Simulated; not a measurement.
# GW calculation of HfO2

HfO2 (3 atoms in the cell), computed with G0W0 on PBE, plane waves, PAW, no spin polarisation.

The structure was built on a prototype by a generator. The geometry comes from this level: r2SCAN. It belongs to a series of runs on one base structure; here: frequency model. Figures and captions count atoms from 1; the log counts them from 0 in places.

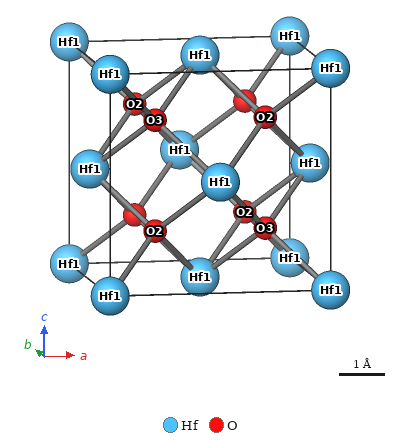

Figure 1. The structure (ball-and-stick view of the cell 4 times as large as that of the calculation, set on its symmetry axes, seen slightly off an axis; atoms are numbered from 1 in the order of the input).

### Summary

```json
{"quantity": "outcome", "value": "converged"}
{"quantity": "space group (tolerance 0.01 Å)", "value": "Fm-3m (225)"}
{"quantity": "electrons treated", "value": "38"}
{"quantity": "free energy", "value": "−16861.3958 eV"}
{"quantity": "Fermi energy", "value": "16.201 eV"}
{"quantity": "gap on the k-point mesh", "value": "3.80 eV"}
{"quantity": "quasiparticle gap on the mesh", "value": "5.11 eV"}
{"quantity": "hardware", "value": "2 threads of AMD EPYC (Zen 3), 24 GiB of memory available, shared host"}
{"quantity": "wall time", "value": "8.2 s (CPU time 15 s)"}
{"quantity": "peak memory", "value": "0.43 GiB"}
```

### Notes

The GW levels are not extrapolated in basis or mesh. Spin–orbit coupling is left out, which matters for Hf.

### Input
```yaml
crystal:
  lattice:
    - [0.0, 2.5291823193, 2.5291823193]
    - [2.5291823193, 0.0, 2.5291823193]
    - [2.5291823193, 2.5291823193, 0.0]
  atoms:
    - { symbol: Hf, position: [0.0, 0.0, 0.0] }
    - { symbol: O, position: [0.25, 0.25, 0.25] }
    - { symbol: O, position: [0.75, 0.75, 0.75] }
kpoints:
  mp_grid: { grid: [4, 4, 4] }
hamiltonian:
  xc: pbe
scf:
  occupations: { method: fixed }
gw:
  n_empty_bands: 121
  ecut_chi: 140
  qp_bands: [v2, c2]
  qp_kpoints: band_edges
  screening: { model: godby_needs }
```

Launched with:
```bash
dft run input.yaml --threads 2 --pin off --max-ram 3686MiB --backend cpu --events-out ev --progress --plain --runs-dir out
```

### The program's output
```
Engine: dft, x86_64-unknown-linux-gnu
Pseudopotentials: kind: paw
Pseudopotential: Hf, paw, valence charge 26, recommended cutoff 420 eV (normal), Hf.paw
Pseudopotential: O, paw, valence charge 6, recommended cutoff 420 eV (normal), O.paw
Functional definition: PBE
  parameter kappa = 0.804
  parameter beta = 0.06672455060314922
  exchange = pbe_x(kappa = kappa, mu = beta*pi^2/3)
  correlation = pbe_c(beta = beta)
Crystal: 3 atoms, lattice volume = 32.357 Å³
Basis set: ecut = 420 eV, 609 PW (Γ)
Bands: 23, of which v1, the nominal top of the filled ones, is band 19 counted from 1 (18 counted from 0)
Symmetry: 48 space group operations
Space group: Fm-3m (ITA 225), of the structure as read, at distance tolerance 3.2e-5 Å
k-points: 8 of 64
Non-local potential: Hf, projectors of the file, l = 0: 3, l = 1: 2, l = 2: 2, l = 3: 3
Non-local potential: O, projectors of the file, l = 0: 2, l = 1: 2, l = 2: 1
PAW form: soft (Blöchl's): semilocal exchange-correlation on the pseudo side does not see the compensation charge
PAW one-centre angular grid: Hf, 590 points (default); XC on 64 Gauss nodes
PAW one-centre angular grid: O, 110 points (default); XC on 64 Gauss nodes
Initial density: superposition of atomic densities (neutral atoms: chi_scale 0, normalization atom), corrected by the library's trained network
Initial wavefunctions: pseudopotential atomic-orbital guess
Functional: x = pbe(κ = 0.804, μ = 0.2195149727645171), c = pbe(β = 0.06672455060314922)
SCF iter   1: F=—  HF=-16861.394730 eV  |F-HF|=—  |Δ(HF+E_count)|=         —  Δρ=2.49e-3  dr2=1.42e-3  ethr=1.77e-3  ⟨swp⟩=4.0  Hψ=601  notcnv=0  defer=16
preconditioner: auto → none  [insulator: Δε(μ)=3.820 eV  Ē_g=18.318 eV  n_scr=14 (ndim 8)  ℏωp=39.2 eV  f_vac=0.062  ε∞_Penn≈5.6]
SCF iter   2: F=—  HF=-16861.395716 eV  |F-HF|=—  |Δ(HF+E_count)|=   9.86e-4  Δρ=1.84e-3  dr2=7.36e-4  ethr=3.74e-6  ⟨swp⟩=2.1  Hψ=390  notcnv=0  defer=16
SCF iter   3: F=—  HF=-16861.395656 eV  |F-HF|=—  |Δ(HF+E_count)|=   5.93e-5  Δρ=7.22e-4  dr2=6.73e-5  ethr=1.94e-6  ⟨swp⟩=2.0  Hψ=284  notcnv=0  defer=16
SCF iter   4: F=—  HF=-16861.395843 eV  |F-HF|=—  |Δ(HF+E_count)|=   1.87e-4  Δρ=8.64e-5  dr2=1.67e-6  ethr=1.77e-7  ⟨swp⟩=2.0  Hψ=323  notcnv=0  defer=12
SCF iter   5: F=—  HF=-16861.395842 eV  |F-HF|=—  |Δ(HF+E_count)|=   9.33e-7  Δρ=5.48e-5  dr2=6.61e-7  ethr=4.39e-9  ⟨swp⟩=2.0  Hψ=328  notcnv=0  defer=13
SCF iter   6: F=—  HF=-16861.395842 eV  |F-HF|=—  |Δ(HF+E_count)|=   1.05e-7  Δρ=2.79e-5  dr2=1.31e-7  ethr=1.74e-9  ⟨swp⟩=2.0  Hψ=198  notcnv=0  defer=13
SCF iter   7: F=-16861.395842 eV  HF=-16861.395842 eV  |F-HF|=2.10e-8  |Δ(HF+E_count)|=   3.02e-8  Δρ=1.09e-5  dr2=3.09e-8  ethr=2.63e-10  ⟨swp⟩=5.8  Hψ=615  notcnv=0
SCF 1 converged in 7 iterations: F = -16861.395842 eV  dr2 = 3.09e-8
  greatest PAW one-centre occupation: 0.999 electrons in one spin orbital (limit 2), on the Hf atom at site 0 (counted from 0), in its partial waves of l = 3
```

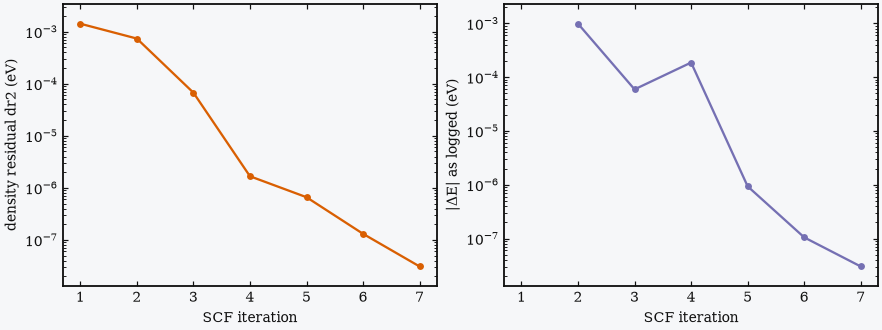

Figure 2. Convergence of the self-consistent field: density residual dr2 and size of the energy change against the SCF iteration. The residual falls at every step.

```
NSCF: frozen V_eff on 8 k-points
G₀W₀ screening: q 1/8
G₀W₀ screening: q 2/8 (q-point 5)
G₀W₀ screening: q 3/8 (q-point 6)
G₀W₀ screening: q 4/8 (q-point 2)
G₀W₀ screening: q 5/8 (q-point 4)
G₀W₀ screening: q 6/8 (q-point 8)
G₀W₀ screening: q 7/8 (q-point 3)
G₀W₀ screening: q 8/8 (q-point 7)
G₀W₀ self-energy: k 1/8
G₀W₀ self-energy: k 2/8
G₀W₀ self-energy: k 3/8
G₀W₀ self-energy: k 4/8
G₀W₀ self-energy: k 5/8
G₀W₀ self-energy: k 6/8
G₀W₀ self-energy: k 7/8
G₀W₀ self-energy: k 8/8
NSCF: frozen V_eff on 1 k-points
SCF converged after 7 iterations
Free energy (F): -16861.395842 eV
Harris-Foulkes:  -16861.395842 eV  (|F-HF|=2.10e-8)
Internal energy: -16861.395842 eV  (E = F + TS)
E sigma→0 (E₀):  -16861.395842 eV
Fermi energy:    16.200599 eV
--- Per-component energies (eV) ---
  E_band       = 59.431606
  E_kinetic    = 772.950320
  E_local      = -5715.827963  (includes V_loc(G=0)·N_el)
  E_nonlocal   = -1147.128358
  E_hartree    = 2624.972462
  E_xc         = -448.168056
  E_vxc        = -455.387305  (∫ρ·V_xc dr)
  E_paw        = -7242.920931  (= ΣΔE_a)
  E_vpaw       = 1354.887304  (= ΣTr[D̂ρ^β])
  E_aug_tail   = 0.005007  (compensation charges beyond the density's cutoff)
  E_ewald      = -5705.278322
  E_smearing   = -0.000000  (= −TS)
  E_closure    = 0.000000  (closes the sum)
  Σ components = -16861.395842   (vs F -16861.395842, Δ=0.00e0)
--- Band table (eV; the first three rows and the last of 8) ---
  k-point 0: bands = ["-44.8013", "-13.3430", "-13.3430", "-13.3430", "-2.6197", "0.2659", "5.3126", "5.3126", "5.3126", "5.3810", "5.3810", "5.3810", "5.5920", "10.7619", "10.7619", "10.7619", "15.5802", "15.5802", "15.5802", "20.0976", "20.0976", "22.0375", "26.7187"]
  k-point 1: bands = ["-44.7940", "-13.5810", "-13.3694", "-13.3694", "-1.9145", "-0.1728", "5.3225", "5.3225", "5.3293", "5.3634", "5.3634", "5.3815", "5.4600", "11.2976", "11.2976", "12.2037", "14.1996", "14.7643", "14.7643", "20.8259", "20.8259", "23.2727", "25.4907"]
  k-point 2: bands = ["-44.7866", "-13.8012", "-13.3956", "-13.3956", "-1.3887", "-0.3102", "5.3224", "5.3224", "5.3469", "5.3598", "5.3598", "5.3820", "5.3995", "11.8049", "11.8049", "13.0880", "13.4633", "14.3531", "14.3531", "20.8336", "20.8336", "23.2578", "25.2344"]
  k-point 7: bands = ["-44.7818", "-13.6544", "-13.6544", "-13.4752", "-0.6571", "-0.6571", "5.3386", "5.3405", "5.3438", "5.3478", "5.3478", "5.3716", "5.3716", "10.8606", "11.0619", "13.5932", "13.5932", "14.7459", "15.9892", "21.0402", "21.3923", "23.3440", "23.3440"]
--- G₀W₀: ω_p = 40.2405 eV, 64 q-points, 121 empty bands' worth ---
  eigenvalues of the whole cell's RPA ε∞ on this k-mesh (on a slab, of 1 + 4πα/V) = 5.1108, 5.1108, 5.1108; static W/v taken at q = 0 is 0.195665
  GN-PPA: 352780/951115 pairs with Re ω̃² < 0 across q-mesh
  bands read: the sum over 140 bands ends inside a degenerate multiplet in 2 slots, whose members it reads at an even weight; the widest, k=0: bands 139 to 141 (counted from 1) at 2/3 each
  gw.qp_kpoints: band_edges: 8 of 8 stored k-points solved, in 1 pass; an edge of the gap read off the rows below is read off those points alone
    ik  band        ε_KS         Σx   Σc(E_QP)       V_xc       Z   E_QP_lin       E_QP  E_QP is
     0    18     15.5802   -27.0011     4.5920   -21.7504  0.8016    14.9197    14.9215  root
     0    19     15.5802   -27.0011     4.5920   -21.7504  0.8016    14.9197    14.9215  root
     0    20     20.0976   -10.9853    -5.1130   -16.9322  0.8494    20.9339    20.9315  root
     0    21     20.0976   -10.9853    -5.1130   -16.9322  0.8494    20.9339    20.9315  root
     1    18     14.7643   -25.8823     4.4404   -20.6829  0.8047    14.0026    14.0053  root
     1    19     14.7643   -25.8823     4.4404   -20.6829  0.8047    14.0026    14.0053  root
     1    20     20.8259   -12.2391    -4.9967   -18.1891  0.8423    21.7819    21.7791  root
     1    21     20.8259   -12.2391    -4.9967   -18.1891  0.8423    21.7819    21.7791  root
     2    18     14.3531   -26.7801     4.8350   -21.1268  0.8009    13.5312    13.5349  root
     2    19     14.3531   -26.7801     4.8350   -21.1268  0.8009    13.5312    13.5349  root
     2    20     20.8336   -11.5170    -5.2590   -17.7156  0.8457    21.7760    21.7733  root
     2    21     20.8336   -11.5170    -5.2590   -17.7156  0.8457    21.7760    21.7733  root
     3    18     15.4881   -27.0020     4.6141   -21.7522  0.8007    14.8509    14.8524  root
     3    19     15.4881   -27.0020     4.6141   -21.7522  0.8007    14.8509    14.8524  root
     3    20     20.7199   -12.0519    -4.8747   -17.8524  0.8415    21.6481    21.6457  root
     3    21     20.8295   -11.2214    -5.3878   -17.5414  0.8468    21.7646    21.7618  root
     4    18     14.8055   -26.1976     4.5726   -20.9102  0.8025    14.0883    14.0908  root
     4    19     14.9943   -26.5792     4.5478   -21.3097  0.8032    14.2703    14.2725  root
     4    20     20.7207   -11.9453    -4.7360   -17.5678  0.8409    21.6095    21.6071  root
     4    21     21.3177   -11.6595    -5.4669   -18.1348  0.8442    22.3303    22.3260  root
     5    18     14.0966   -26.4410     4.7615   -20.8343  0.8017    13.2474    13.2513  root
     5    19     15.4518   -26.8729     4.5715   -21.6770  0.8015    14.8259    14.8275  root
     5    20     20.5461   -11.2928    -4.9723   -17.1102  0.8467    21.3937    21.3913  root
     5    21     21.4898   -12.7394    -5.1098   -18.9066  0.8375    22.5509    22.5471  root
     6    18     14.6030   -25.8880     4.5027   -20.6770  0.8028    13.8926    13.8947  root
     6    19     16.2006   -27.5981     4.5436   -22.5088  0.8009    15.6536    15.6549  root
     6    20     20.0035   -10.7903    -4.6788   -16.2324  0.8455    20.7687    20.7668  root
     6    21     21.7448   -11.6256    -5.7759   -18.4765  0.8424    22.8243    22.8199  root
     7    18     14.7459   -25.9282     4.4540   -20.7876  0.8030    14.0572    14.0594  root
     7    19     15.9892   -27.4301     4.5719   -22.2763  0.8008    15.4058    15.4072  root
     7    20     21.0402   -12.4481    -4.6734   -18.0632  0.8364    21.9845    21.9819  root
     7    21     21.3923   -11.4140    -5.5455   -17.9720  0.8445    22.4095    22.4048  root
```

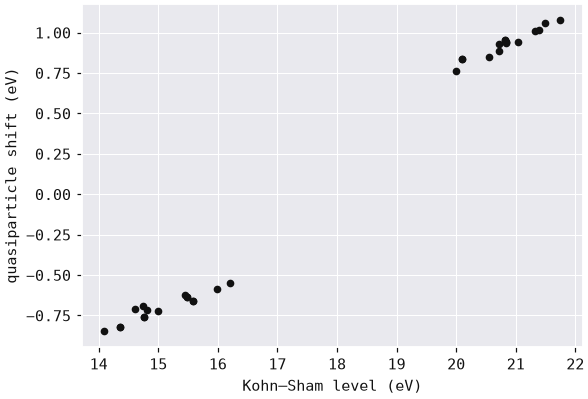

Figure 3. Quasiparticle corrections (linearised) against the Kohn–Sham levels, for the bands and k-points computed. On this mesh the gap goes from 3.80 to 5.11 eV.

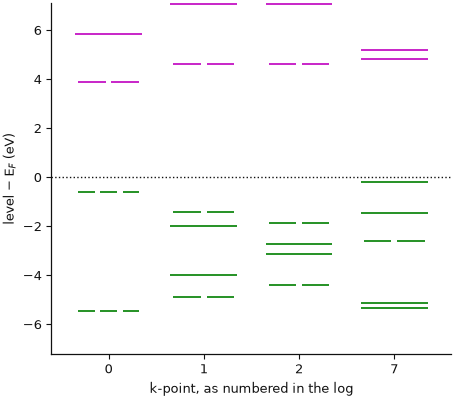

Figure 4. Kohn–Sham levels near the Fermi level (dotted) at the few k-points that the log prints; levels within 0.02 eV of each other stand side by side. Among these points the highest filled and lowest empty levels are 4.11 eV apart; the gap on the full mesh, 3.80 eV, has an edge at a point that isn't printed.
